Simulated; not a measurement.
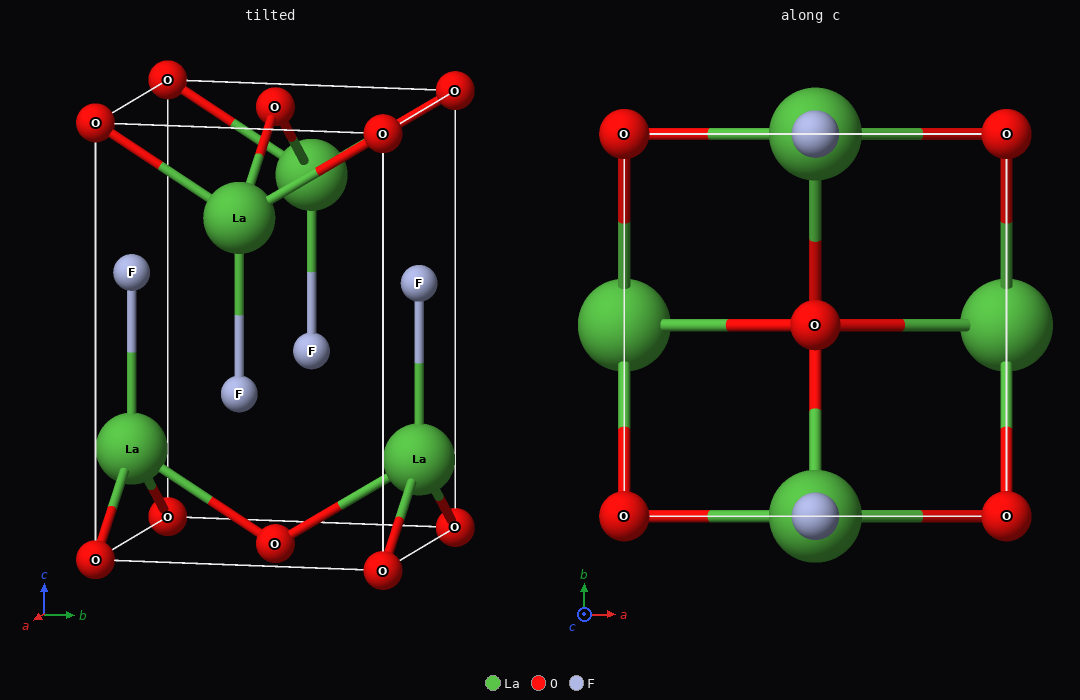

An orthographic ball-and-stick view of the structure, slightly off an axis and along the c axis. Atoms at the boundary of the conventional unit cell (the box) are drawn once for each face, edge or corner they touch. Cell: a = 4.04 Å, b = 4.04 Å, c = 6.02 Å, α = 90.00°, β = 90.00°, γ = 90.00°.

It derives from a structure type known for this compound. Earlier steps of the study may have refined or changed the cell and positions. A calculation with the program used it as input.

Question: Describe the arrangement of the atoms.

Answer: It has the composition LaOF. The symmetry is that of P4/nmm (No. 129), on a primitive tetragonal lattice. The prototype is PbFCl type. The cell comprises 2 formula units: 2 La, 2 O, 2 F. Neighbours within bonding distance: La 5, O 4 and F 1.

All computed values are from the program, DFT PBE, scalar-relativistic, plane waves, PAW. Settings: a plane-wave cutoff of 420 eV, 8×8×4 k-points, Gaussian smearing of 0.05 eV, no spin polarisation.

Question: Is the electronic structure metallic or gapped?

Answer: An insulator at this level, with a gap of 4.40 eV, indirect.

Question: Predict the Bader charges.

Answer: La +2.12 e; O -1.29 e; F -0.83 e.

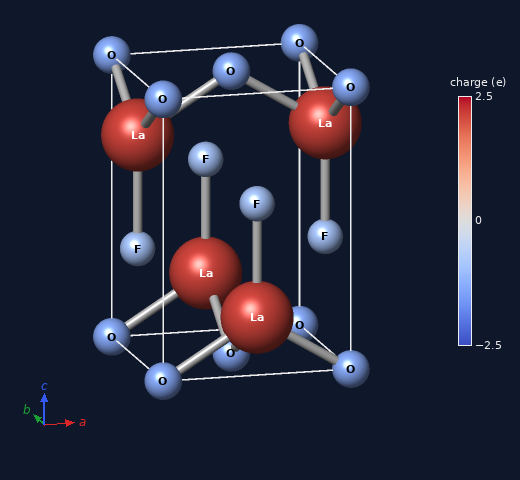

The atoms coloured by those charges. The run's cell of 6 atoms is drawn.

Question: Is the geometry at rest?

Answer: Yes. All forces vanish to within 0.01 eV/Å. The pressure is 0.0 GPa, close to zero.

Time and hardware: the PBE single point behind this (6 atoms in its input) took 31 s on 4 threads of Arm Neoverse N1, with a peak memory of 0.62 GiB. Launch command: `dft run input.yaml --threads 4 --pin off --max-ram 8192MiB --backend cpu --events-out ev --progress --plain --runs-dir out`. The host was shared with other jobs. The program was a development build.
